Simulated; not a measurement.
# Run report: Be, band-structure calculation

- system: Be (Im-3m, 1 atom in the cell)
- method: DFT, PBE, all-electron PAW with datasets made for the crystal, scalar-relativistic, no spin polarisation

It belongs to a series of runs on one base structure; here: datasets made for the crystal in place of LAPW. Figures and captions count atoms from 1; the log counts them from 0 in places.

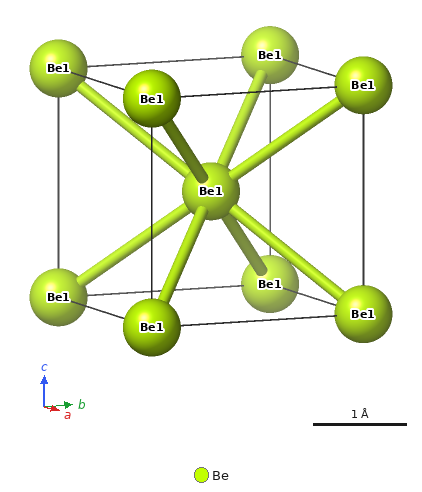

**Figure 1.** The input geometry (ball-and-stick view of the cell 2 times as large as that of the calculation, set on its symmetry axes, seen slightly off an axis; atoms are numbered from 1 in the order of the input). An atom can appear more than once, as a periodic image. Near neighbours in the periodic cell (some may lie outside the picture): Be has 8 Be at 2.17 Å.

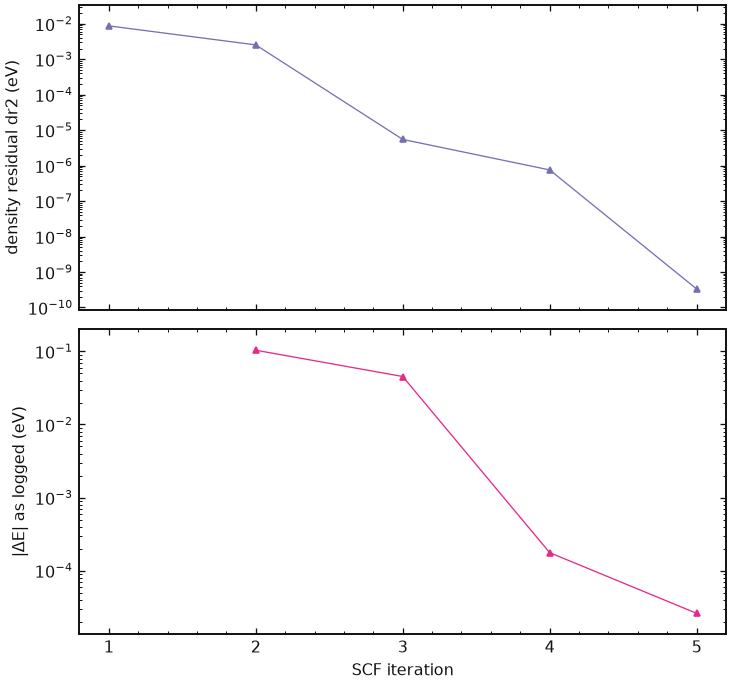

**Figure 2.** Convergence of the self-consistent field: density residual dr2 and size of the energy change against the SCF iteration. The residual falls at every step.

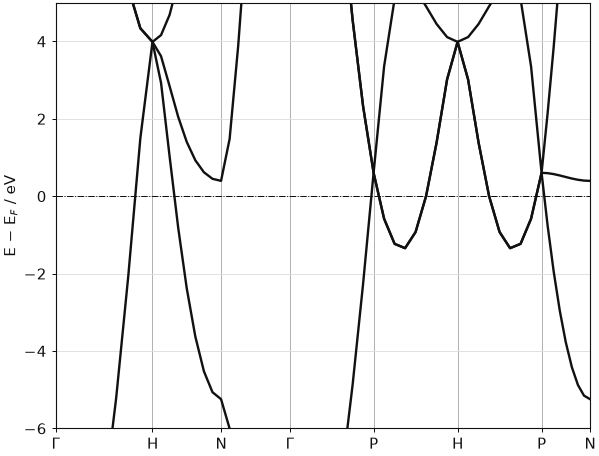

**Figure 3.** Band structure along Γ–H–N–Γ–P–H–P–N, with energies from the Fermi level. Bands cross the Fermi level: a metal at this level of theory.

The input and output of the run follow.

Input file
```yaml
crystal:
  lattice:
    - [-1.2500666702, 1.2500666702, 1.2500666702]
    - [1.2500666702, -1.2500666702, 1.2500666702]
    - [1.2500666702, 1.2500666702, -1.2500666702]
  atoms:
    - { symbol: Be, position: [0.0, 0.0, 0.0] }
kpoints:
  mp_grid: { grid: [20, 20, 20] }
  band_path:
    path:
      - [0.0, 0.0, 0.0]
      - [0.5, -0.5, 0.5]
      - [0.0, 0.0, 0.5]
      - [0.0, 0.0, 0.0]
      - [0.25, 0.25, 0.25]
      - [0.5, -0.5, 0.5]
      - [0.25, 0.25, 0.25]
      - [0.0, 0.0, 0.5]
    npoints: 8
scf:
  occupations: { method: fermi_dirac, width: 0.05 }
hamiltonian:
  xc: pbe
  pseudopotentials: { kind: all_electron, datasets: crystal }
output:
  forces: true
  stress: true
  eigenvalues: true
  efg: { contact_densities: true }
```

Launched with:
```bash
dft run input.yaml --threads 1 --pin off --max-ram 2048MiB --backend cpu --events-out ev --progress --plain --runs-dir out
```

What the program printed
```
hamiltonian.pseudopotentials.datasets: crystal makes datasets for this crystal and solves the spheres of its atoms anew in each pass: cutoff 240.0 eV, the density's 960.0 eV; recipe e76fcd085c86.33, for an error of 0.50 meV an atom under PBE, 0.5 meV for the cell; an energy difference from a run of another recipe may be off by several times the error for the cell, under r2SCAN by more, where some 0.1 meV an atom stays at smaller errors; Be in spheres of 1.080 Å, 2 of its electrons in bands
Engine: dft, aarch64-unknown-linux-gnu
Pseudopotentials: kind: all_electron
Pseudopotential: Be, paw, valence charge 2, recommended cutoff 240 eV (normal), crystal/all_electron/pbe/scalar/gaussian/Be, Koelling and Harmon's equation, gaussian nucleus
Functional definition: PBE
  parameter kappa = 0.804
  parameter beta = 0.06672455060314922
  exchange = pbe_x(kappa = kappa, mu = beta*pi^2/3)
  correlation = pbe_c(beta = beta)
Crystal: 1 atoms, lattice volume = 7.814 Å³
Basis set: ecut = 240 eV, 55 PW (Γ), exchange–correlation on 24×24×24 points (8 copies of the dense FFT grid, shifted against one another)
Bands: 5, of which v1, the nominal top of the filled ones, is band 1 counted from 1 (0 counted from 0)
Symmetry: 48 space group operations
Space group: Im-3m (ITA 229), of the structure as read, at distance tolerance 2.0e-5 Å
k-points: 256 of 8000
Non-local potential: Be, projectors of the file, l = 0: 1, l = 1: 1
PAW form: soft (Blöchl's): semilocal exchange-correlation on the pseudo side does not see the compensation charge
PAW one-centre angular grid: Be, 110 points (default); XC on its mesh's 2019 points in the sphere
Initial density: superposition of atomic densities (neutral atoms: chi_scale 0, normalization atom)
Initial wavefunctions: pseudopotential atomic-orbital guess
Functional: x = pbe(κ = 0.804, μ = 0.2195149727645171), c = pbe(β = 0.06672455060314922)
iter 1 solved again at ethr=4.45e-4 eV; its pass at ethr=1.00e-1 eV (dr2=8.91e-3 eV) is discarded
SCF iter   1: F=—  HF=-401.663500 eV  |F-HF|=—  |Δ(HF+E_count)|=         —  Δρ=2.01e-2  dr2=8.73e-3  ethr=4.45e-4  ⟨swp⟩=2.9  Hψ=8213  notcnv=0
preconditioner: auto → none  [metal: Δε(μ)=0.038 eV  Ē_g=19.297 eV  σ=0.050 eV  W_gap=0.19  n_scr=0 (ndim 8)  ℏωp=18.8 eV  f_vac=0.001  D(μ)=0.15/eV (n_scr^D=0)]
SCF iter   2: F=—  HF=-401.767817 eV  |F-HF|=—  |Δ(HF+E_count)|=   1.04e-1  Δρ=1.08e-2  dr2=2.54e-3  ethr=4.36e-4  ⟨swp⟩=2.1  Hψ=2572  notcnv=0  defer=5
iter 3 solved again at ethr=3.27e-7 eV; its pass at ethr=1.27e-4 eV (dr2=6.55e-6 eV) is discarded
SCF iter   3: F=—  HF=-401.813243 eV  |F-HF|=—  |Δ(HF+E_count)|=   4.54e-2  Δρ=5.40e-4  dr2=5.49e-6  ethr=3.27e-7  ⟨swp⟩=2.0  Hψ=6957  notcnv=0  defer=1
eigensolver tolerance schedule: the retry pair's looser diagonalisation over-reported the residual by 0.19 of it (diagonalisation noise at 0.19 of the residual, at the tolerance the schedule requests for it); recorded, not acted on — ethr = c·dr2/N_el stays at c = 1.0e-1
SCF iter   4: F=—  HF=-401.813419 eV  |F-HF|=—  |Δ(HF+E_count)|=   1.76e-4  Δρ=2.05e-4  dr2=7.57e-7  ethr=2.74e-7  ⟨swp⟩=2.9  Hψ=1786  notcnv=0
SCF iter   5: F=-401.813445 eV  HF=-401.813445 eV  |F-HF|=2.41e-9  |Δ(HF+E_count)|=   2.60e-5  Δρ=4.68e-6  dr2=3.32e-10  ethr=3.78e-8  ⟨swp⟩=2.9  Hψ=1823  notcnv=0
SCF 1 converged in 5 iterations: F = -401.813445 eV  dr2 = 3.32e-10
  Residual-converged pass: ⟨swp⟩=2.0  Hψ=1544  notcnv=0  max |occ|·‖R‖ = 3.6e-6 eV (tolerance 3.7e-6 eV)  dr2=3.28e-10  dr2_onsite=2.71e-9  max |Δocc| = 2.2e-10
  greatest PAW one-centre occupation: 0.172 electrons in one spin orbital (limit 2), on the Be atom at site 0 (counted from 0), in its partial waves of l = 0
NSCF: frozen V_eff on 57 k-points
SCF converged after 5 iterations
Free energy (F): -401.813445 eV
Harris-Foulkes:  -401.813445 eV  (|F-HF|=2.41e-9)
Internal energy: -401.812327 eV  (E = F + TS)
E sigma→0 (E₀):  -401.812886 eV
Entropy (-TS):   -0.001118 eV (-1.118 meV/atom)
Past the cutoff: the bands carry plane waves up to 1.75 times it, of which those up to 1.5 times it add -0.000129 eV an atom, each by itself; the spheres take 0.000037 eV an atom off the energy for waves past 1.75 times it
By the cutoff:   a pressure is off by up to 0.005 GPa (1.2 times the spheres' own share and the shells' term, over an atom's volume, and 0.004 GPa: a bound that held against runs at twice the plane waves)
Past the cutoffs: a stress includes 0.0002 GPa for waves and charges beyond them, in addition to the slope of what the spheres take
In the spheres:  the bands' charges fall short by 3.7e-7 e at most (sound up to 1e-3)
Fermi energy:    9.593916 eV
--- Per-component energies (eV) ---
  E_band       = 7.375875
  E_kinetic    = 19.272336
  E_local      = 8.092417  (includes V_loc(G=0)·N_el)
  E_nonlocal   = 1.441281
  E_hartree    = 0.007917
  E_xc         = -15.964929
  E_vxc        = -20.540840  (∫ρ·V_xc dr)
  E_paw        = -385.865003  (= ΣΔE_a)
  E_vpaw       = -14.029446  (= ΣTr[D̂ρ^β])
  E_ewald      = -41.920701
  E_smearing   = -0.001118  (= −TS)
  E_closure    = 13.124355  (closes the sum)
  Σ components = -401.813445   (vs F -401.813445, Δ=0.00e0)
  The terms above E_closure are by the made datasets' own strengths, without shells solved beside the bands.
--- Forces (eV/Å), atoms counted from 1 ---
  atom   1  Be     0.00000000    -0.00000000    -0.00000000
  max |Σ_I F_I| component: 1.04e-33 eV/Å
--- Stress (GPa, compression-positive) ---
        0.000402       0.000000       0.000000
       -0.000000       0.000402       0.000000
        0.000000       0.000000       0.000402
  P = ⅓ Tr σ = 0.0004 GPa (0.004 kbar)
--- PAW observables at the nuclei: V_zz in 10²¹ V/m², potentials from the cell's mean, atoms counted from 1 ---
  atom   1  Be V_zz =    -0.000000   η = 0.0000   by run symmetry: forbidden
            electrostatic potential = -242.645748 V   contact ρ = 238.399361 e/Å³
--- Band table (eV; the first three rows and the last of 256) ---
  k-point 0: bands = ["-2.6808", "29.0546", "29.0546"]
  k-point 1: bands = ["-2.5930", "28.6196", "28.6941"]
  k-point 2: bands = ["-2.3293", "27.2814", "27.7943"]
  k-point 255: bands = ["13.5836", "13.5836", "13.5836"]
```

File bands.tsv
```
# k_distance	band_0	band_1	band_2	band_3	band_4
# fermi_ev = 9.593916
# lock_threshold_ev = 1e-6
# [0, 0, 0] at k_distance = 0.000000
# [0.5, -0.5, 0.5] at k_distance = 2.513140
# [0, 0, 0.5] at k_distance = 4.290198
# [0, 0, 0] at k_distance = 6.067257
# [0.25, 0.25, 0.25] at k_distance = 8.243700
# [0.5, -0.5, 0.5] at k_distance = 10.420143
# [0.25, 0.25, 0.25] at k_distance = 12.596586
# [0, 0, 0.5] at k_distance = 13.853156
# levels_relative_to = fermi_ev
# free_energy_ev = -401.813445
# largest_residual_norms_ev = 5.000e-6 5.000e-6 5.000e-6 5.000e-6 1.000e-1
0.000000	-12.274758	19.460682	19.460682	19.460682	30.849263
0.314143	-11.999864	18.324552	18.324552	19.032598	28.224195
0.628285	-11.170905	15.556885	15.556885	18.154384	23.355427
0.942428	-9.775977	12.377777	12.377777	17.393548	19.229972
1.256570	-7.798830	9.477549	9.477549	15.853012	16.984785
1.570713	-5.226857	7.114619	7.114619	13.225850	16.868861
1.884855	-2.074279	5.388274	5.388274	11.349040	16.375246
2.198998	1.502934	4.340630	4.340630	10.222862	12.829085
2.513140	3.989717	3.989717	3.989717	9.847455	9.847455
2.735272	2.929569	3.619994	4.165212	10.486310	11.273224
2.957405	1.027087	2.842746	4.689660	12.018518	14.271576
3.179537	-0.811358	2.053062	5.555985	13.828668	17.932855
3.401669	-2.380918	1.403926	6.748258	15.210175	19.800328
3.623802	-3.624503	0.930057	8.230692	15.708124	21.714518
3.845934	-4.521105	0.621137	9.913168	15.704121	23.947788
4.068066	-5.061673	0.451670	11.528998	15.587041	21.626452
4.290198	-5.242241	0.398288	12.315514	15.531128	20.476391
4.512331	-6.001444	1.481645	12.480961	15.659286	20.662266
4.734463	-7.442548	3.886017	12.973775	16.033662	21.219496
4.956595	-8.864619	6.878043	13.781870	16.621259	22.146688
5.178728	-10.080105	10.194596	14.878880	17.358426	23.440580
5.400860	-11.038479	13.608978	16.209185	18.141855	25.093292
5.622992	-11.725353	16.697585	17.649012	18.833275	26.824159
5.845125	-12.137466	18.776929	18.912971	19.298855	29.079678
6.067257	-12.274758	19.460682	19.460682	19.460682	30.849263
6.339312	-12.068843	18.403350	18.943949	18.943949	28.540291
6.611368	-11.450886	16.282116	16.999941	16.999941	26.603641
6.883423	-10.420418	13.842924	13.842924	14.157175	26.679645
7.155478	-8.977442	10.439979	10.439979	12.369681	27.947816
7.427534	-7.124601	7.288353	7.288353	10.995691	32.404952
7.699589	-4.873047	4.561207	4.561207	10.023353	35.327022
7.971645	-2.258729	2.324358	2.324358	9.418034	38.487537
8.243700	0.606309	0.606309	0.606309	9.188770	41.023298
8.515755	-0.579813	-0.579813	3.354294	9.565526	37.179506
8.787811	-1.228721	-1.228721	5.097786	11.230591	33.299345
9.059866	-1.340713	-1.340713	5.533628	14.105275	28.512314
9.331922	-0.922677	-0.922677	5.336300	16.761032	23.410493
9.603977	0.005624	0.005624	4.907709	18.108710	18.729574
9.876032	1.387689	1.387689	4.451522	14.633985	14.633985
10.148088	3.018588	3.018588	4.113559	11.365670	11.365670
10.420143	3.989717	3.989717	3.989717	9.847455	9.847455
10.692199	3.018588	3.018588	4.113559	11.365670	11.365670
10.964254	1.387689	1.387689	4.451522	14.633985	14.633985
11.236309	0.005624	0.005624	4.907709	18.108710	18.729574
11.508365	-0.922677	-0.922677	5.336300	16.761032	23.410493
11.780420	-1.340713	-1.340713	5.533628	14.105275	28.512314
12.052476	-1.228721	-1.228721	5.097786	11.230591	33.299345
12.324531	-0.579813	-0.579813	3.354294	9.565526	37.179506
12.596586	0.606309	0.606309	0.606309	9.188770	41.023298
12.753658	-0.758552	0.597690	2.147427	9.280472	39.275575
12.910729	-1.944690	0.573494	3.861050	9.549263	37.161918
13.067800	-2.950420	0.538197	5.741145	9.975400	34.600877
13.224871	-3.774560	0.497863	7.777121	10.522779	29.451166
13.381943	-4.416288	0.458820	9.947789	11.132836	26.867777
13.539014	-4.875033	0.426651	11.716254	12.200838	24.202731
13.696085	-5.150422	0.405599	12.151703	14.354855	21.756877
13.853156	-5.242241	0.398288	12.315514	15.531128	20.476391
```

Summary

- outcome: converged
- space group (tolerance 0.01 Å): Im-3m (229)
- electrons in bands: 2
- free energy: −401.8134 eV
- Fermi energy: 9.594 eV
- pressure: 0.00 GPa
- field gradient V_zz (10²¹ V/m²): zero at all sites
- electronic character: metal
- largest force (length of the vector): under 0.001 eV/Å
- hardware: 1 thread of Arm Neoverse V2, 24 GiB of memory available, shared host
- wall time: 3.2 s
- peak memory: 0.27 GiB
